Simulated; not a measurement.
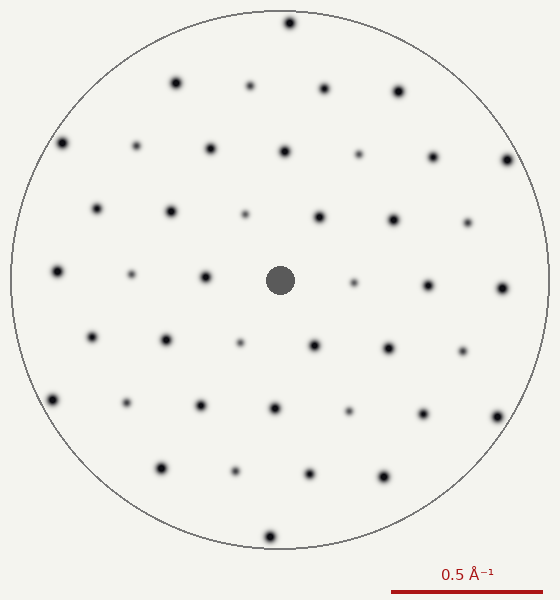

Simulated LEED pattern at 180 eV and normal incidence, from the upper face of a slab model. Spot positions follow from the surface net; brightness is a rough single-scattering estimate from the outer layers, good only for telling present from absent.

What surface net do the spots show?

The spots form a hexagonal reciprocal net with shortest vectors 0.247 and 0.247 Å⁻¹ at 60.0°. The primitive real-space mesh has edges 4.68 and 4.68 Å at 60.0° (or its supplement) and area 19.0 Å².

The slab has composition CdTe (2 atoms a cell, 0.5 Å thick). Structure: the geometry relaxed with DFT PBE+D3(BJ), scalar-relativistic, plane waves, PAW; the starting structure was generated, so it need not be a known form of this composition.

```xyz
2
Lattice="4.6792 0.0000 0.0000 -2.3396 4.0523 0.0000 0.0000 0.0000 28.0000" Properties=species:S:1:pos:R:3 pbc="T T T"
Cd    0.0000    2.7015   14.2650
Te    2.3396    1.3508   13.7350
```

Which atoms form the outermost layer?

The highest atoms of the upper face (within 0.6 Å of the top) are Cd, Te; the spot positions alone do not show this.

A run of the PBE+D3(BJ) cell relaxation behind this (2 atoms in its input) took 2.2 min on one thread of AMD EPYC 7571, with a peak memory of 0.64 GiB. The command was `dft run input.yaml --threads 1 --pin off --max-ram 2560MiB --backend cpu --events-out ev --progress --plain --runs-dir out`. The host was shared, so the time is rough. The program was a development build.
